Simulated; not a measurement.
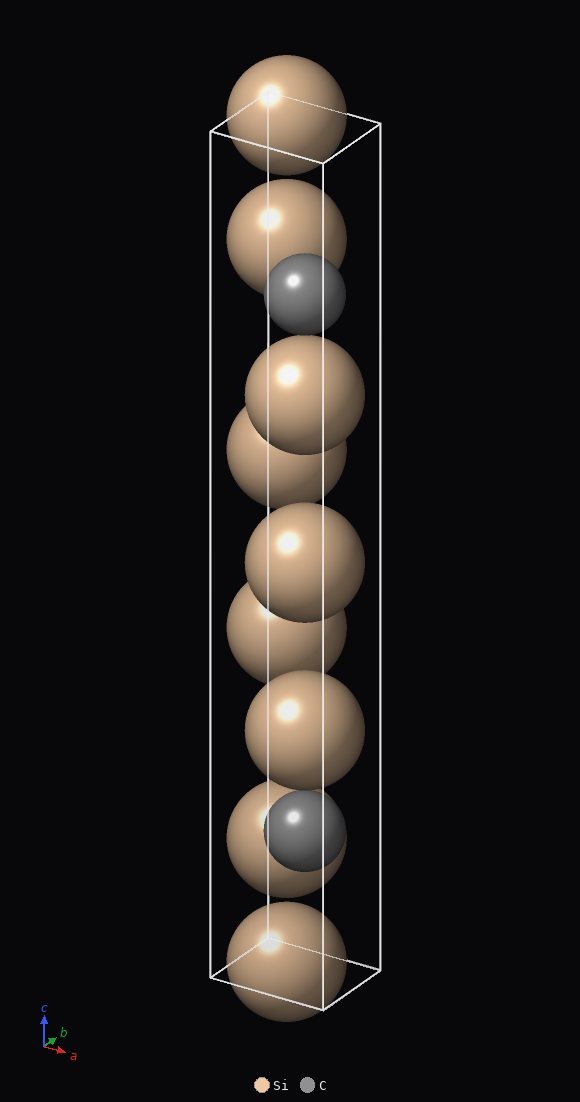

Space-filling representation of a periodic structure, projected slightly off an axis. The frame is the conventional unit cell; atoms at its boundary are shown with their periodic copies. Cell: a = 3.19 Å, b = 3.19 Å, c = 16.11 Å, α = 90.00°, β = 90.00°, γ = 120.00°.

The structure comes from a structure type filled with these elements by a generator (whether the compound takes this form wasn't checked). Earlier steps of the study may have refined or changed the cell and positions. The program was used for an electronic-structure calculation on it.

Summary of the structure:

The solid is Si$_{4}$C. The space group is P-6m2 (No. 187); the lattice is primitive hexagonal. Atoms per cell: 10 (8 Si, 2 C). Each C atom is coordinated by four Si in a tetrahedral arrangement at about 1.9 Å.

Setup: DFT PBE, scalar-relativistic, plane waves, PAW; 420 eV cutoff, k-point mesh 12×12×4, Gaussian smearing of 0.1 eV, no spin polarisation.

Metal or not?

No gap: in this calculation bands cross the Fermi level.

Predict the Bader charges.

Si -0.28 to +2.11 e; C -2.61 e.

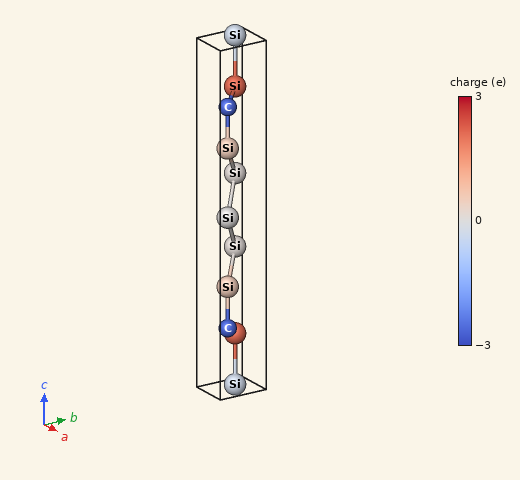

The atoms coloured by those charges. The run's cell of 10 atoms is drawn.

Is this the optimised geometry for these settings?

Yes. All forces vanish to within 0.01 eV/Å. The pressure is 0.0 GPa, close to zero.

The PBE single point behind this (10 atoms in its input) needed 2.8 min of wall time on one thread of Intel Xeon Platinum 8488C (Sapphire Rapids), with a peak memory of 0.78 GiB. The command was `dft run input.yaml --threads 1 --pin off --max-ram 2560MiB --backend cpu --events-out ev --progress --plain --runs-dir out`. The host was shared, so the time is rough. The program was a development build.
